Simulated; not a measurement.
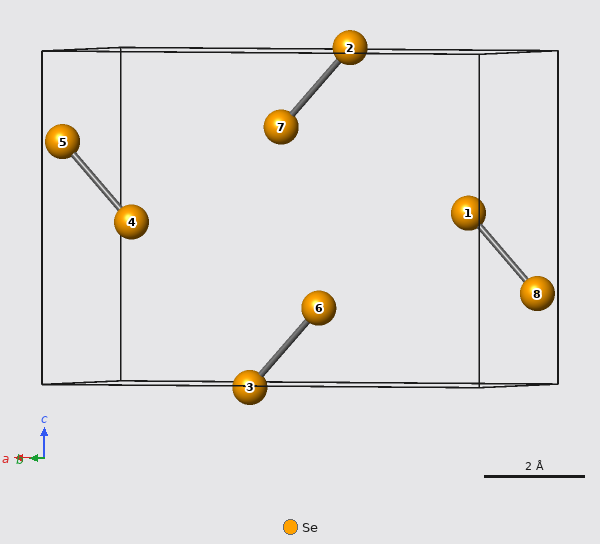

**Figure 1.** The input geometry (ball-and-stick view of the cell of the calculation, seen at an oblique angle; atoms are numbered from 1 in the order of the input).

## Se: geometry relaxation (part 1 of 2)

System: Se (8 atoms in the cell).
Method: DFT PBE, scalar-relativistic, plane waves, PAW, no spin polarisation.

The structure was made by a generator, so it may or may not be a known phase. Figures and captions count atoms from 1; the log counts them from 0 in places.

**Output**
```
Engine: dft, aarch64-unknown-linux-gnu
Pseudopotentials: kind: paw
Pseudopotential: Se, paw, valence charge 16, recommended cutoff 420 eV (normal), Se.paw
Functional definition: PBE
  parameter kappa = 0.804
  parameter beta = 0.06672455060314922
  exchange = pbe_x(kappa = kappa, mu = beta*pi^2/3)
  correlation = pbe_c(beta = beta)
Crystal: 8 atoms, lattice volume = 268.512 Å³
Basis set: ecut = 420 eV, 5235 PW (Γ), exchange–correlation on 128×60×90 points (8 copies of the dense FFT grid, shifted against one another)
Bands: 77, of which v1, the nominal top of the filled ones, is band 64 counted from 1 (63 counted from 0)
Symmetry: 8 space group operations
Space group: Pnma (ITA 62), of the structure as read, at distance tolerance 6.5e-5 Å
k-points: 36 of 96
Non-local potential: Se, projectors of the file, l = 0: 2, l = 1: 2, l = 2: 3, l = 3: 1
PAW form: soft (Blöchl's): semilocal exchange-correlation on the pseudo side does not see the compensation charge
PAW one-centre angular grid: Se, 590 points (default); XC on 64 Gauss nodes
Initial density: superposition of atomic densities (neutral atoms: chi_scale 0, normalization atom), corrected by the library's trained network
Initial wavefunctions: pseudopotential atomic-orbital guess
Functional: x = pbe(κ = 0.804, μ = 0.2195149727645171), c = pbe(β = 0.06672455060314922)
SCF iter   1: F=—  HF=-43752.199835 eV  |F-HF|=—  |Δ(HF+E_count)|=         —  Δρ=3.15e-3  dr2=4.53e-2  ethr=1.77e-3  ⟨swp⟩=4.1  Hψ=8679  notcnv=0  defer=331
preconditioner: auto → Resta (q_TF=auto, 2.411 Å⁻¹)  ε∞=3.4  [insulator: Δε(μ)=1.136 eV  Ē_g=10.038 eV  n_scr=64 (ndim 8)  ℏωp=15.7 eV  f_vac=0.219  ε∞_Penn≈3.4]
SCF iter   2: F=—  HF=-43752.193188 eV  |F-HF|=—  |Δ(HF+E_count)|=   6.65e-3  Δρ=1.75e-3  dr2=1.15e-2  ethr=3.54e-5  ⟨swp⟩=2.0  Hψ=3508  notcnv=0  defer=390
SCF iter   3: F=—  HF=-43752.193257 eV  |F-HF|=—  |Δ(HF+E_count)|=   6.94e-5  Δρ=3.28e-4  dr2=3.58e-4  ethr=9.01e-6  ⟨swp⟩=3.0  Hψ=4756  notcnv=0  defer=390
SCF iter   4: F=—  HF=-43752.193191 eV  |F-HF|=—  |Δ(HF+E_count)|=   6.64e-5  Δρ=1.57e-4  dr2=9.41e-5  ethr=2.80e-7  ⟨swp⟩=2.0  Hψ=4894  notcnv=0  defer=384
SCF iter   5: F=—  HF=-43752.193278 eV  |F-HF|=—  |Δ(HF+E_count)|=   8.71e-5  Δρ=5.76e-5  dr2=1.83e-5  ethr=7.36e-8  ⟨swp⟩=2.2  Hψ=3519  notcnv=0  defer=182
SCF iter   6: F=—  HF=-43752.193300 eV  |F-HF|=—  |Δ(HF+E_count)|=   2.22e-5  Δρ=2.25e-5  dr2=2.82e-6  ethr=1.43e-8  ⟨swp⟩=2.0  Hψ=4894  notcnv=0  defer=182
SCF iter   7: F=—  HF=-43752.193301 eV  |F-HF|=—  |Δ(HF+E_count)|=   5.23e-7  Δρ=9.36e-6  dr2=3.25e-7  ethr=2.20e-9  ⟨swp⟩=2.0  Hψ=4894  notcnv=0  defer=183
SCF iter   8: F=-43752.193302 eV  HF=-43752.193302 eV  |F-HF|=4.27e-8  |Δ(HF+E_count)|=   7.24e-7  Δρ=2.25e-6  dr2=1.81e-8  ethr=7.81e-11  ⟨swp⟩=16.3  Hψ=22615  notcnv=0
SCF 1 converged in 8 iterations: F = -43752.193302 eV  dr2 = 1.81e-8
  greatest PAW one-centre occupation: 1.000 electrons in one spin orbital (limit 2), on the Se atom at site 2 (counted from 0), in its partial waves of l = 2
relax step   1: F+E_penalty+E_count = -43752.19330170 eV  Δ(F+E_penalty+E_count) = +0.000e0 eV  max|allowed force component| = 2.450e-3 eV/Å  Δτ_max = 0.0000 Å  P = +0.000 GPa  Ω = 268.512 Å³  (8 SCF iters, dr2 threshold 1.00e-7 eV, accepted)
Crystal: 8 atoms, lattice volume = 268.530 Å³
Initial density: handed on by an earlier stage of this run
Initial wavefunctions: those handed on with the density
iter 1 solved again at ethr=8.51e-9 eV; its pass at ethr=3.10e-3 eV (dr2=1.09e-5 eV) is discarded
SCF iter   1: F=—  HF=-43752.193299 eV  |F-HF|=—  |Δ(HF+E_count)|=         —  Δρ=1.05e-4  dr2=1.20e-5  ethr=8.51e-9  ⟨swp⟩=2.1  Hψ=8866  notcnv=0  defer=182
preconditioner: auto → Resta (q_TF=auto, 2.411 Å⁻¹)  ε∞=3.5  [insulator: Δε(μ)=1.134 eV  Ē_g=10.021 eV  n_scr=64 (ndim 8)  ℏωp=15.7 eV  f_vac=0.223  ε∞_Penn≈3.5]
SCF iter   2: F=—  HF=-43752.193301 eV  |F-HF|=—  |Δ(HF+E_count)|=   2.42e-6  Δρ=5.69e-5  dr2=3.49e-6  ethr=8.51e-9  ⟨swp⟩=1.0  Hψ=2590  notcnv=0  defer=182
SCF iter   3: F=—  HF=-43752.193301 eV  |F-HF|=—  |Δ(HF+E_count)|=   1.65e-7  Δρ=3.92e-6  dr2=5.68e-8  ethr=2.73e-9  ⟨swp⟩=2.0  Hψ=2941  notcnv=0  defer=182
SCF iter   4: F=—  HF=-43752.193301 eV  |F-HF|=—  |Δ(HF+E_count)|=   9.24e-9  Δρ=2.10e-6  dr2=1.04e-8  ethr=4.43e-11  ⟨swp⟩=2.0  Hψ=4894  notcnv=0  defer=182
SCF iter   5: F=—  HF=-43752.193301 eV  |F-HF|=—  |Δ(HF+E_count)|=   8.75e-9  Δρ=4.76e-7  dr2=9.08e-10  ethr=8.16e-12  ⟨swp⟩=2.0  Hψ=3311  notcnv=0  defer=182
SCF iter   6: F=-43752.193301 eV  HF=-43752.193301 eV  |F-HF|=6.55e-11  |Δ(HF+E_count)|=   1.19e-9  Δρ=1.69e-7  dr2=1.17e-10  ethr=1.00e-12  ⟨swp⟩=10.6  Hψ=18354  notcnv=0
SCF 2 converged in 6 iterations: F = -43752.193301 eV  dr2 = 1.17e-10
[... from here on the iterations of each SCF are left out, up to the last one ...]
relax step   2: F+E_penalty+E_count = -43752.19330137 eV  Δ(F+E_penalty+E_count) = +3.287e-7 eV  max|allowed force component| = 7.231e-3 eV/Å  Δτ_max = 0.0020 Å  P = -0.003 GPa  Ω = 268.530 Å³  energy of the carried Pulay correction = -8.256e-7 eV  (6 SCF iters, dr2 threshold 3.75e-10 eV, accepted)
Crystal: 8 atoms, lattice volume = 268.532 Å³
SCF 3 converged in 4 iterations: F = -43752.193313 eV  dr2 = 2.27e-9
relax step   3: F+E_penalty+E_count = -43752.19331289 eV  Δ(F+E_penalty+E_count) = -1.153e-5 eV  max|allowed force component| = 4.162e-3 eV/Å  Δτ_max = 0.0005 Å  P = -0.003 GPa  Ω = 268.532 Å³  energy of the carried Pulay correction = -8.893e-7 eV  (4 SCF iters, dr2 threshold 3.27e-9 eV, accepted)
Crystal: 8 atoms, lattice volume = 268.634 Å³
preconditioner: auto → Resta (q_TF=auto, 2.411 Å⁻¹)  ε∞=3.5  [insulator: Δε(μ)=1.136 eV  Ē_g=10.021 eV  n_scr=64 (ndim 8)  ℏωp=15.7 eV  f_vac=0.224  ε∞_Penn≈3.5]
SCF 4 converged in 6 iterations: F = -43752.193331 eV  dr2 = 2.49e-10
relax step   4: F+E_penalty+E_count = -43752.19333118 eV  Δ(F+E_penalty+E_count) = -1.829e-5 eV  max|allowed force component| = 2.672e-3 eV/Å  Δτ_max = 0.0023 Å  P = +0.001 GPa  Ω = 268.634 Å³  energy of the carried Pulay correction = -5.548e-6 eV  (6 SCF iters, dr2 threshold 1.08e-9 eV, accepted)
Crystal: 8 atoms, lattice volume = 268.711 Å³
SCF 5 converged in 6 iterations: F = -43752.193341 eV  dr2 = 2.08e-10
relax step   5: F+E_penalty+E_count = -43752.19334131 eV  Δ(F+E_penalty+E_count) = -1.013e-5 eV  max|allowed force component| = 1.157e-3 eV/Å  Δτ_max = 0.0025 Å  P = +0.000 GPa  Ω = 268.711 Å³  energy of the carried Pulay correction = -9.045e-6 eV  (6 SCF iters, dr2 threshold 4.46e-10 eV, accepted)
Crystal: 8 atoms, lattice volume = 268.602 Å³
preconditioner: auto → Resta (q_TF=auto, 2.411 Å⁻¹)  ε∞=3.5  [insulator: Δε(μ)=1.132 eV  Ē_g=10.021 eV  n_scr=64 (ndim 8)  ℏωp=15.7 eV  f_vac=0.223  ε∞_Penn≈3.5]
SCF 6 converged in 6 iterations: F = -43752.193359 eV  dr2 = 7.86e-11
relax step   6: F+E_penalty+E_count = -43752.19335881 eV  Δ(F+E_penalty+E_count) = -1.749e-5 eV  max|allowed force component| = 3.234e-3 eV/Å  Δτ_max = 0.0015 Å  P = +0.000 GPa  Ω = 268.602 Å³  energy of the carried Pulay correction = -4.083e-6 eV  (6 SCF iters, dr2 threshold 8.37e-11 eV, accepted)
Crystal: 8 atoms, lattice volume = 268.482 Å³
preconditioner: auto → Resta (q_TF=auto, 2.411 Å⁻¹)  ε∞=3.5  [insulator: Δε(μ)=1.127 eV  Ē_g=10.021 eV  n_scr=64 (ndim 8)  ℏωp=15.7 eV  f_vac=0.223  ε∞_Penn≈3.5]
SCF 7 converged in 6 iterations: F = -43752.193380 eV  dr2 = 4.38e-10
relax step   7: F+E_penalty+E_count = -43752.19338047 eV  Δ(F+E_penalty+E_count) = -2.166e-5 eV  max|allowed force component| = 2.985e-3 eV/Å  Δτ_max = 0.0034 Å  P = -0.006 GPa  Ω = 268.482 Å³  energy of the carried Pulay correction = +1.345e-6 eV  (6 SCF iters, dr2 threshold 6.54e-10 eV, accepted)
Crystal: 8 atoms, lattice volume = 268.382 Å³
preconditioner: auto → Resta (q_TF=auto, 2.412 Å⁻¹)  ε∞=3.5  [insulator: Δε(μ)=1.126 eV  Ē_g=10.021 eV  n_scr=64 (ndim 8)  ℏωp=15.7 eV  f_vac=0.222  ε∞_Penn≈3.5]
SCF 8 converged in 6 iterations: F = -43752.193391 eV  dr2 = 6.98e-11
relax step   8: F+E_penalty+E_count = -43752.19339059 eV  Δ(F+E_penalty+E_count) = -1.012e-5 eV  max|allowed force component| = 1.300e-3 eV/Å  Δτ_max = 0.0012 Å  P = -0.000 GPa  Ω = 268.382 Å³  energy of the carried Pulay correction = +5.911e-6 eV  (6 SCF iters, dr2 threshold 5.57e-10 eV, accepted)
Crystal: 8 atoms, lattice volume = 268.292 Å³
preconditioner: auto → Resta (q_TF=auto, 2.412 Å⁻¹)  ε∞=3.5  [insulator: Δε(μ)=1.124 eV  Ē_g=10.022 eV  n_scr=64 (ndim 8)  ℏωp=15.7 eV  f_vac=0.222  ε∞_Penn≈3.5]
SCF 9 converged in 7 iterations: F = -43752.193397 eV  dr2 = 1.27e-11
relax step   9: F+E_penalty+E_count = -43752.19339746 eV  Δ(F+E_penalty+E_count) = -6.863e-6 eV  max|allowed force component| = 1.931e-3 eV/Å  Δτ_max = 0.0023 Å  P = +0.003 GPa  Ω = 268.292 Å³  energy of the carried Pulay correction = +1.002e-5 eV  (7 SCF iters, dr2 threshold 1.06e-10 eV, accepted)
Crystal: 8 atoms, lattice volume = 267.306 Å³
Basis set: ecut = 420 eV, 5219 PW (Γ), exchange–correlation on 128×60×90 points (8 copies of the dense FFT grid, shifted against one another)
preconditioner: auto → Resta (q_TF=auto, 2.413 Å⁻¹)  ε∞=3.5  [insulator: Δε(μ)=1.110 eV  Ē_g=10.027 eV  n_scr=64 (ndim 8)  ℏωp=15.7 eV  f_vac=0.218  ε∞_Penn≈3.5]
SCF 10 converged in 8 iterations: F = -43752.193084 eV  dr2 = 4.52e-11
relax step  10: F+E_penalty+E_count = -43752.19308408 eV  Δ(F+E_penalty+E_count) = +3.134e-4 eV  max|allowed force component| = 2.289e-2 eV/Å  Δτ_max = 0.0070 Å  P = +0.020 GPa  Ω = 267.306 Å³  energy of the carried Pulay correction = +5.498e-5 eV  (8 SCF iters, dr2 threshold 2.33e-10 eV, rejected (line search))
Crystal: 8 atoms, lattice volume = 268.307 Å³
preconditioner: auto → Resta (q_TF=auto, 2.412 Å⁻¹)  ε∞=3.5  [insulator: Δε(μ)=1.125 eV  Ē_g=10.023 eV  n_scr=64 (ndim 8)  ℏωp=15.7 eV  f_vac=0.222  ε∞_Penn≈3.5]
SCF 11 converged in 10 iterations: F = -43752.193398 eV  dr2 = 1.19e-13
relax step  11: F+E_penalty+E_count = -43752.19339757 eV  Δ(F+E_penalty+E_count) = -1.125e-7 eV  max|allowed force component| = 1.512e-3 eV/Å  Δτ_max = 0.0006 Å  P = +0.004 GPa  Ω = 268.307 Å³  energy of the carried Pulay correction = +9.309e-6 eV  (10 SCF iters, accepted)
Crystal: 8 atoms, lattice volume = 268.262 Å³
Basis set: ecut = 420 eV, 5243 PW (Γ), exchange–correlation on 128×60×90 points (8 copies of the dense FFT grid, shifted against one another)
preconditioner: auto → Resta (q_TF=auto, 2.412 Å⁻¹)  ε∞=3.5  [insulator: Δε(μ)=1.123 eV  Ē_g=10.022 eV  n_scr=64 (ndim 8)  ℏωp=15.7 eV  f_vac=0.221  ε∞_Penn≈3.5]
SCF 12 converged in 7 iterations: F = -43752.193398 eV  dr2 = 1.96e-11
relax step  12: F+E_penalty+E_count = -43752.19339752 eV  Δ(F+E_penalty+E_count) = +4.373e-8 eV  max|allowed force component| = 1.749e-3 eV/Å  Δτ_max = 0.0019 Å  P = -0.001 GPa  Ω = 268.262 Å³  energy of the carried Pulay correction = +1.137e-5 eV  (7 SCF iters, dr2 threshold 1.43e-10 eV, rejected (line search))
Crystal: 8 atoms, lattice volume = 268.302 Å³
SCF 13 converged in 8 iterations: F = -43752.193399 eV  dr2 = 1.24e-12
relax step  13: F+E_penalty+E_count = -43752.19339892 eV  Δ(F+E_penalty+E_count) = -1.347e-6 eV  max|allowed force component| = 8.677e-4 eV/Å  Δτ_max = 0.0006 Å  P = +0.003 GPa  Ω = 268.302 Å³  energy of the carried Pulay correction = +9.574e-6 eV  (8 SCF iters, accepted)
Initial wavefunctions: pseudopotential atomic-orbital guess (no wavefunctions were taken with the density)
iter 1 solved again at ethr=3.59e-8 eV; its pass at ethr=3.10e-3 eV (dr2=4.60e-5 eV) is discarded
SCF iter   1: F=—  HF=-43752.192918 eV  |F-HF|=—  |Δ(HF+E_count)|=         —  Δρ=5.49e-5  dr2=1.69e-7  ethr=3.59e-8  ⟨swp⟩=3.1  Hψ=16551  notcnv=0  defer=379
preconditioner: auto → Resta (q_TF=auto, 2.412 Å⁻¹)  ε∞=3.5  [insulator: Δε(μ)=1.124 eV  Ē_g=10.025 eV  n_scr=64 (ndim 8)  ℏωp=15.7 eV  f_vac=0.222  ε∞_Penn≈3.5]
SCF iter   2: F=—  HF=-43752.193281 eV  |F-HF|=—  |Δ(HF+E_count)|=   3.63e-4  Δρ=2.77e-5  dr2=4.27e-8  ethr=1.32e-10  ⟨swp⟩=2.0  Hψ=3450  notcnv=0  defer=195
SCF iter   3: F=—  HF=-43752.193387 eV  |F-HF|=—  |Δ(HF+E_count)|=   1.07e-4  Δρ=1.02e-6  dr2=3.16e-10  ethr=3.34e-11  ⟨swp⟩=3.0  Hψ=4894  notcnv=0  defer=195
SCF iter   4: F=—  HF=-43752.193387 eV  |F-HF|=—  |Δ(HF+E_count)|=   1.29e-7  Δρ=1.46e-7  dr2=3.01e-11  ethr=1.00e-12  ⟨swp⟩=2.0  Hψ=4894  notcnv=0  defer=195
SCF iter   5: F=—  HF=-43752.193387 eV  |F-HF|=—  |Δ(HF+E_count)|=   1.31e-9  Δρ=4.06e-8  dr2=9.27e-12  ethr=1.00e-12  ⟨swp⟩=12.9  Hψ=17352  notcnv=0
SCF iter   6: F=-43752.193387 eV  HF=-43752.193387 eV  |F-HF|=0.00e0  |Δ(HF+E_count)|=  3.64e-11  Δρ=1.09e-8  dr2=6.01e-13  ethr=1.00e-12  ⟨swp⟩=5.0  Hψ=11849  notcnv=0
SCF 14 converged in 6 iterations: F = -43752.193387 eV  dr2 = 6.01e-13
relax step  14: F+E_penalty+E_count = -43752.19338747 eV  Δ(F+E_penalty+E_count) = +1.145e-5 eV  max|allowed force component| = 8.677e-4 eV/Å  Δτ_max = 0.0000 Å  P = +0.003 GPa  Ω = 268.302 Å³  stress off target by 4.44e-3 GPa  SCF on the basis re-selected at this cell (its energy is not comparable with the rows above)  (6 SCF iters)
```

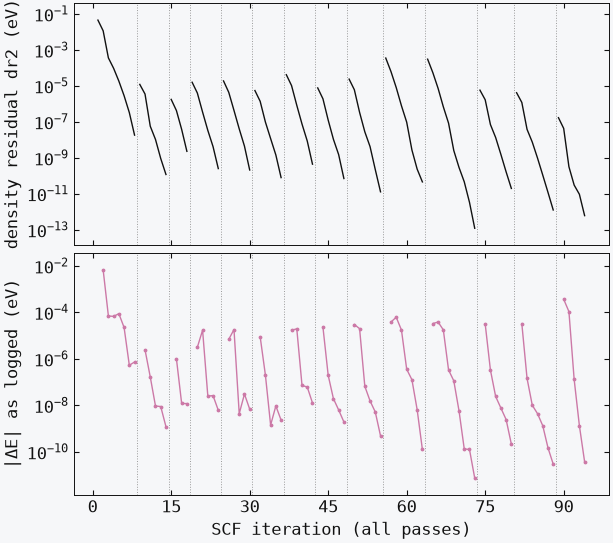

**Figure 2.** Convergence of the self-consistent field: density residual dr2 and size of the energy change against the SCF iteration. The dotted lines part the SCF passes of the relaxation: geometry steps, rejected trials and re-solves on a re-selected basis. The 14 passes take 4 to 10 iterations each, 94 in all.

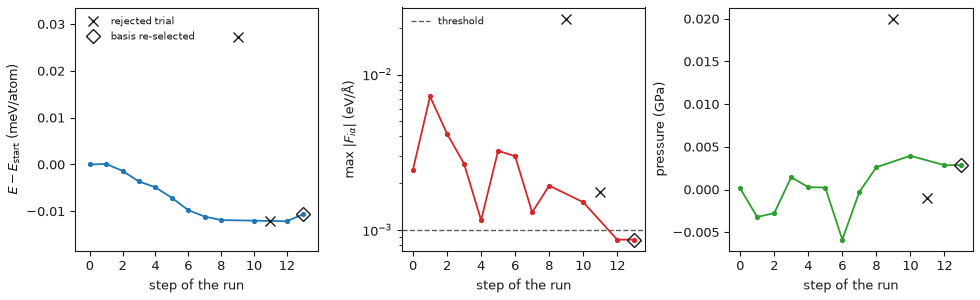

**Figure 3.** Progress of the relaxation, step by step (the first geometry is step 0 here and step 1 in the log). After 12 geometry steps the energy has fallen by next to nothing (0.0 meV per atom). Largest force component: 0.0024 eV/Å at the start, 0.00087 eV/Å at the end. The pressure goes from 0.00 to 0.00 GPa. The line search rejected the trial steps at points 9, 11 (counted from 0) and went back. The largest moves relative to the cell, 0.013 Å, are those of 8 atoms (Se1, Se2, Se3, Se4 and others). A last SCF at the same geometry on a re-selected plane-wave basis shifts the energy by +0.0 meV per atom. (Atoms are counted from 1 in the order of the input.)

```
basis re-selected at this cell: Δ(F+E_penalty+E_count) = +1.145e-5 eV, ΔP = +0.000 GPa vs the last step (what re-selecting the basis moved, of the pressure what is left beyond the Pulay correction that the steps carried, after the strain that the cell walked since its last selection, with what the two solves' SCF thresholds leave and, on support functions, any second-order correction that the steps lacked; it is no measure of the basis error at this ecutwfc). This SCF's stress stands 4.44e-3 GPa from its target on what of the cell is left free (relax.cell.stress_tol is 1.00e-2 GPa) and its largest allowed force component is 8.68e-4 eV/Å (relax.f_tol is 1.00e-3 eV/Å): within both
SCF converged after 6 iterations
Free energy (F): -43752.193387 eV
Harris-Foulkes:  -43752.193387 eV  (|F-HF|=0.00e0)
Internal energy: -43752.193387 eV  (E = F + TS)
E sigma→0 (E₀):  -43752.193387 eV
Fermi energy:    3.866725 eV
--- Per-component energies (eV) ---
  E_band       = -3546.168166
  E_kinetic    = 933.558805
  E_local      = -23539.555898  (includes V_loc(G=0)·N_el)
  E_nonlocal   = -4756.094392
  E_hartree    = 11424.661302
  E_xc         = -825.354686
  E_vxc        = -773.841348  (∫ρ·V_xc dr)
  E_paw        = -15295.996197  (= ΣΔE_a)
  E_vpaw       = 1740.446675  (= ΣTr[D̂ρ^β])
  E_aug_tail   = -0.004694  (compensation charges beyond the density's cutoff)
  E_ewald      = -11693.407627
  E_smearing   = -0.000000  (= −TS)
  E_closure    = 0.000000  (closes the sum)
  Σ components = -43752.193387   (vs F -43752.193387, Δ=0.00e0)
--- Forces (eV/Å), atoms counted from 1 ---
  atom   1  Se     0.00086774     0.00000000     0.00022859
  atom   2  Se    -0.00086774     0.00000000     0.00022859
  atom   3  Se     0.00086774     0.00000000    -0.00022859
  atom   4  Se    -0.00086774     0.00000000    -0.00022859
  atom   5  Se     0.00023069     0.00000000     0.00067823
  atom   6  Se    -0.00023069     0.00000000     0.00067823
  atom   7  Se     0.00023069     0.00000000    -0.00067823
  atom   8  Se    -0.00023069     0.00000000    -0.00067823
  max |Σ_I F_I| component: 3.79e-19 eV/Å
--- Stress (GPa, compression-positive) ---
        0.003597       0.000000       0.000000
        0.000000       0.000564       0.000000
        0.000000       0.000000       0.004441
  P = ⅓ Tr σ = 0.0029 GPa (0.029 kbar)
--- Band table (eV; the first three rows and the last of 36) ---
  k-point 0: bands = ["-43.5658", "-43.5657", "-43.5626", "-43.5626", "-43.4612", "-43.4612", "-43.4594", "-43.4593", "-43.4591", "-43.4591", "-43.4572", "-43.4572", "-43.4076", "-43.4075", "-43.4067", "-43.4067", "-43.4058", "-43.4058", "-43.4053", "-43.4053", "-43.3961", "-43.3961", "-43.3929", "-43.3929", "-43.3403", "-43.3403", "-43.3384", "-43.3383", "-43.3366", "-43.3366", "-43.3361", "-43.3361", "-43.3263", "-43.3263", "-43.3252", "-43.3252", "-43.3249", "-43.3248", "-43.3216", "-43.3216", "-10.9164", "-10.7707", "-9.4797", "-9.4432", "-7.1698", "-7.0416", "-5.7705", "-5.4817", "-0.4436", "-0.3587", "0.7623", "0.8549", "0.9948", "0.9959", "0.9970", "1.3484", "2.5936", "2.9030", "3.3070", "3.3112", "3.5434", "3.6444", "3.6936", "3.8667", "4.9903", "5.5262", "5.8195", "6.1757", "7.0712", "7.3619", "8.1439", "8.5486", "9.7241", "9.9398", "10.6092", "10.6428", "11.9941"]
```

Cost: the PBE cell relaxation behind this (8 atoms in its input) took 2.4 min on 4 threads of Arm Neoverse V2, with a peak memory of 1 GiB. Launch command: `dft run input.yaml --threads 4 --pin off --max-ram 8192MiB --backend cpu --events-out ev --progress --plain --runs-dir out`. The host was shared, and the program was a development build.
